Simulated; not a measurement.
## Single-point calculation of Si2C

Si2C (6 atoms in the cell), computed with DFT, PBEsol, plane waves, PAW, no spin polarisation.

The structure was built on a prototype by a generator. The geometry comes from this level: r2SCAN. It belongs to a series of runs on one base structure; here: crystal.symmetry.detect = False. Figures and captions count atoms from 1; the log counts them from 0 in places.

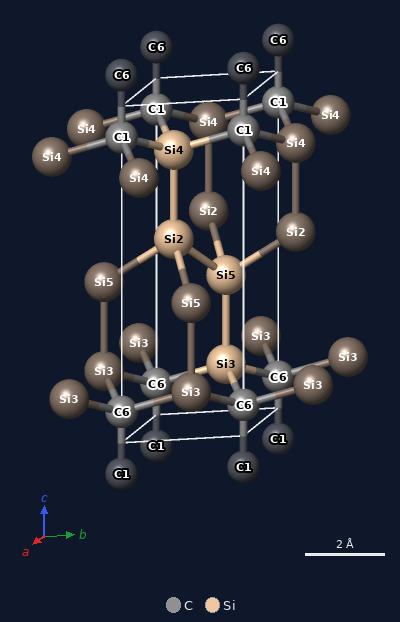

Figure 1. The structure as given in the input (ball-and-stick view of the cell of the calculation, seen slightly off an axis; neighbours outside the cell are drawn fainter; atoms are numbered from 1 in the order of the input). An atom can appear more than once, as a periodic image. Near neighbours in the periodic cell (some may lie outside the picture): C has 1 C at 1.63 Å and 3 Si at 1.96 Å; Si has 4 Si at 2.24 to 2.34 Å; Si has 3 C at 1.96 Å and 1 Si at 2.34 Å.

**Summary**

| quantity | value |
| --- | --- |
| outcome | converged |
| space group (tolerance 0.01 Å) | P-3m1 (164) |
| electrons treated | 24 |
| free energy | −2977.5373 eV |
| Fermi energy | 9.536 eV |
| band gap | none (metallic) |
| pressure | −1.16 GPa |
| largest force (length of the vector) | 0.614 eV/Å |
| hardware | 4 threads of Arm Neoverse V1, 112 GiB of memory available, shared host |
| wall time | 1.6 s (CPU time 5.6 s) |
| peak memory | 0.33 GiB |

Settings noted for this run: crystal.symmetry.detect = False.

**Input**
```yaml
crystal:
  lattice:
    - [3.2107992482, 0.0, 0.0]
    - [-1.6053996241, 2.7806337154, 0.0]
    - [0.0, 0.0, 8.8447487905]
  atoms:
    - { symbol: C, position: [0.0, 0.0, 0.9076288133] }
    - { symbol: Si, position: [0.6666666667, 0.3333333333, 0.5710225381] }
    - { symbol: Si, position: [0.3333333333, 0.6666666667, 0.1646860694] }
    - { symbol: Si, position: [0.6666666667, 0.3333333333, 0.8353139306] }
    - { symbol: Si, position: [0.3333333333, 0.6666666667, 0.4289774619] }
    - { symbol: C, position: [0.0, 0.0, 0.0923711867] }
  symmetry: { detect: false }
kpoints:
  mp_grid: { grid: [6, 6, 2] }
hamiltonian:
  xc: pbesol
scf:
  occupations: { method: fermi_dirac, width: 0.02 }
  n_extra_bands: 5
output:
  forces: true
  stress: true
  eigenvalues: true
```

Run as:
```bash
dft run input.yaml --threads 4 --pin off --max-ram 4608MiB --backend cpu --events-out ev --progress --plain --runs-dir out
```

**Log**
```
scf.n_extra_bands = 5 over 12 filled bands (N_el = 24.0): the run solves 17 bands
Engine: dft, aarch64-unknown-linux-gnu
Pseudopotentials: kind: paw
Pseudopotential: C, paw, valence charge 4, recommended cutoff 420 eV (normal), C.paw
Pseudopotential: Si, paw, valence charge 4, recommended cutoff 420 eV (normal), Si.paw
Functional definition: PBEsol
  exchange = pbesol_x
  correlation = pbesol_c
Crystal: 6 atoms, lattice volume = 78.966 Å³
Basis set: ecut = 420 eV, 1589 PW (Γ), exchange–correlation on 48×48×120 points (8 copies of the dense FFT grid, shifted against one another)
Bands: 17, of which v1, the nominal top of the filled ones, is band 12 counted from 1 (11 counted from 0)
Symmetry: 1 space group operations
k-points: 40 of 72 (time reversal used)
Non-local potential: C, projectors of the file, l = 0: 2, l = 1: 2, l = 2: 1
Non-local potential: Si, projectors of the file, l = 0: 2, l = 1: 2, l = 2: 2
PAW form: soft (Blöchl's): semilocal exchange-correlation on the pseudo side does not see the compensation charge
PAW frozen core: C, regenerated for the run's functional, and the local potential with it (the file was generated under x = pbe(κ = 0.804, μ = 0.2195149727645171), c = pbe(β = 0.06672455060314922))
PAW frozen core: Si, regenerated for the run's functional, and the local potential with it (the file was generated under x = pbe(κ = 0.804, μ = 0.2195149727645171), c = pbe(β = 0.06672455060314922))
PAW one-centre angular grid: C, 110 points (default); XC on 64 Gauss nodes
PAW one-centre angular grid: Si, 110 points (default); XC on 64 Gauss nodes
Initial density: superposition of atomic densities (neutral atoms: chi_scale 0, normalization atom), corrected by the library's trained network
Initial wavefunctions: pseudopotential atomic-orbital guess
Functional: x = pbesol(κ = 0.804, μ = 0.12345679012345678), c = pbesol(β = 0.046)
SCF iter   1: F=—  HF=-2977.547136 eV  |F-HF|=—  |Δ(HF+E_count)|=         —  Δρ=6.38e-3  dr2=4.18e-2  ethr=1.77e-3  ⟨swp⟩=6.6  Hψ=4233  notcnv=0
preconditioner: auto → none  [insulator: Δε(μ)=0.137 eV  Ē_g=9.387 eV  σ=0.020 eV  W_gap=0.78  n_scr=6 (ndim 8)  ℏωp=20.5 eV  f_vac=0.000  D(μ)=1.30/eV (n_scr^D=4)  ε∞_Penn≈5.8]
SCF iter   2: F=—  HF=-2977.537434 eV  |F-HF|=—  |Δ(HF+E_count)|=   9.70e-3  Δρ=1.52e-3  dr2=1.26e-3  ethr=1.74e-4  ⟨swp⟩=2.6  Hψ=1500  notcnv=0  defer=20
SCF iter   3: F=—  HF=-2977.537266 eV  |F-HF|=—  |Δ(HF+E_count)|=   1.68e-4  Δρ=6.15e-4  dr2=1.81e-4  ethr=5.26e-6  ⟨swp⟩=2.6  Hψ=1175  notcnv=0  defer=22
SCF iter   4: F=—  HF=-2977.537269 eV  |F-HF|=—  |Δ(HF+E_count)|=   3.39e-6  Δρ=1.59e-4  dr2=1.55e-5  ethr=7.56e-7  ⟨swp⟩=2.5  Hψ=1044  notcnv=0  defer=22
SCF iter   5: F=—  HF=-2977.537302 eV  |F-HF|=—  |Δ(HF+E_count)|=   3.24e-5  Δρ=3.60e-5  dr2=2.28e-6  ethr=6.47e-8  ⟨swp⟩=2.1  Hψ=1030  notcnv=0  defer=22
SCF iter   6: F=—  HF=-2977.537302 eV  |F-HF|=—  |Δ(HF+E_count)|=   1.18e-7  Δρ=1.34e-5  dr2=5.45e-7  ethr=9.48e-9  ⟨swp⟩=2.0  Hψ=825  notcnv=0  defer=22
SCF iter   7: F=-2977.537302 eV  HF=-2977.537302 eV  |F-HF|=2.33e-8  |Δ(HF+E_count)|=   5.50e-8  Δρ=4.97e-6  dr2=3.67e-8  ethr=4.17e-10  ⟨swp⟩=5.1  Hψ=2928  notcnv=0
SCF 1 converged in 7 iterations: F = -2977.537302 eV  dr2 = 3.67e-8
  greatest PAW one-centre occupation: 0.656 electrons in one spin orbital (limit 2), on the Si atom at site 4 (counted from 0), in its partial waves of l = 0
```

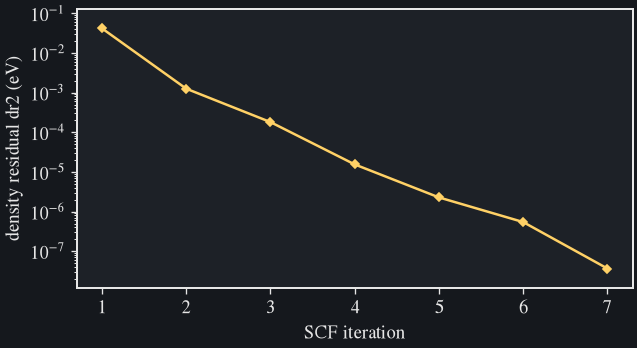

Figure 2. Convergence of the self-consistent field: density residual dr2 against the SCF iteration. The residual falls at every step.

```
SCF converged after 7 iterations
Free energy (F): -2977.537302 eV
Harris-Foulkes:  -2977.537302 eV  (|F-HF|=2.33e-8)
Internal energy: -2977.535421 eV  (E = F + TS)
E sigma→0 (E₀):  -2977.536361 eV
Entropy (-TS):   -0.001881 eV (-0.314 meV/atom)
Fermi energy:    9.536055 eV
--- Per-component energies (eV) ---
  E_band       = 61.542991
  E_kinetic    = 344.322946
  E_local      = -378.322095  (includes V_loc(G=0)·N_el)
  E_nonlocal   = 156.418081
  E_hartree    = 135.597574
  E_xc         = -316.854406
  E_vxc        = -309.614026  (∫ρ·V_xc dr)
  E_paw        = -2185.705547  (= ΣΔE_a)
  E_vpaw       = -22.455248  (= ΣTr[D̂ρ^β])
  E_aug_tail   = 0.000040  (compensation charges beyond the density's cutoff)
  E_ewald      = -733.160457
  E_core_change = 0.168444  (= ΣΔE_core)
  E_smearing   = -0.001881  (= −TS)
  E_closure    = -0.000000  (closes the sum)
  Σ components = -2977.537302   (vs F -2977.537302, Δ=0.00e0)
--- Forces (eV/Å), atoms counted from 1 ---
  atom   1  C     -0.00000006     0.00000020     0.30534819
  atom   2  Si     0.00000004    -0.00000006     0.61402277
  atom   3  Si    -0.00000000     0.00000014    -0.01635372
  atom   4  Si     0.00000003    -0.00000017     0.01647485
  atom   5  Si    -0.00000002     0.00000005    -0.61423776
  atom   6  C      0.00000001    -0.00000018    -0.30537344
  max |Σ_I F_I| component: 1.19e-4 eV/Å
--- Stress (GPa, compression-positive) ---
       -1.815686      -0.000000      -0.000000
       -0.000000      -1.815686       0.000000
       -0.000000       0.000002       0.137773
  P = ⅓ Tr σ = -1.1645 GPa (-11.645 kbar)
--- Band table (eV; the first three rows and the last of 40) ---
  k-point 0: bands = ["-7.2389", "-4.1644", "-3.7808", "1.0480", "1.8161", "5.7770", "5.7770", "7.1446", "8.3577", "8.3577", "10.4084", "10.8335", "11.2179", "11.2179", "13.4248", "13.7989", "13.7989"]
  k-point 1: bands = ["-7.2249", "-4.5965", "-3.0422", "-0.3544", "4.3174", "4.9601", "5.7775", "5.7775", "8.3587", "8.3587", "10.8314", "11.1974", "11.1974", "11.8009", "13.4116", "13.6070", "13.6070"]
  k-point 2: bands = ["-6.8465", "-3.7292", "-3.2956", "1.2835", "2.1676", "4.0421", "5.2932", "6.4959", "7.0825", "7.8678", "8.2777", "10.1225", "10.9504", "11.6533", "12.6695", "13.1171", "14.0383"]
  k-point 39: bands = ["-4.9292", "-1.5367", "-0.6340", "-0.3883", "1.5889", "1.7519", "3.3009", "4.2157", "4.2361", "6.7393", "6.7442", "8.6228", "9.6826", "10.2633", "10.4226", "11.5511", "12.2679"]
```

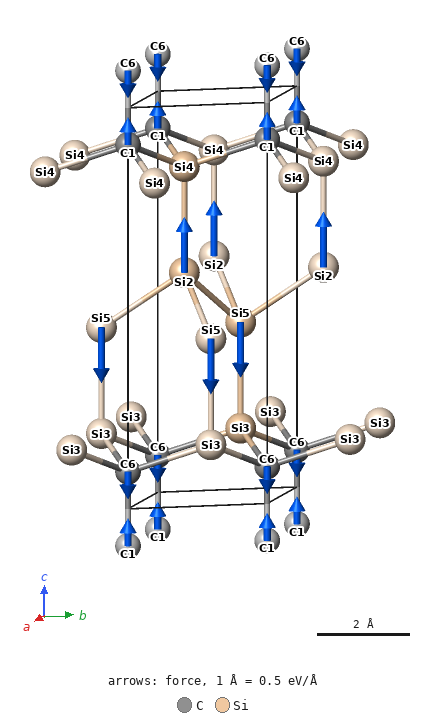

Figure 3. Forces on the atoms as blue arrows (ball-and-stick view of the cell of the calculation, seen slightly off an axis; neighbours outside the cell are drawn fainter; atoms are numbered from 1 in the order of the input); the smallest are left out. The largest act on Si2, Si5 (0.61 eV/Å); C1, C6 (0.31 eV/Å). The geometry is not a stationary point of this energy.
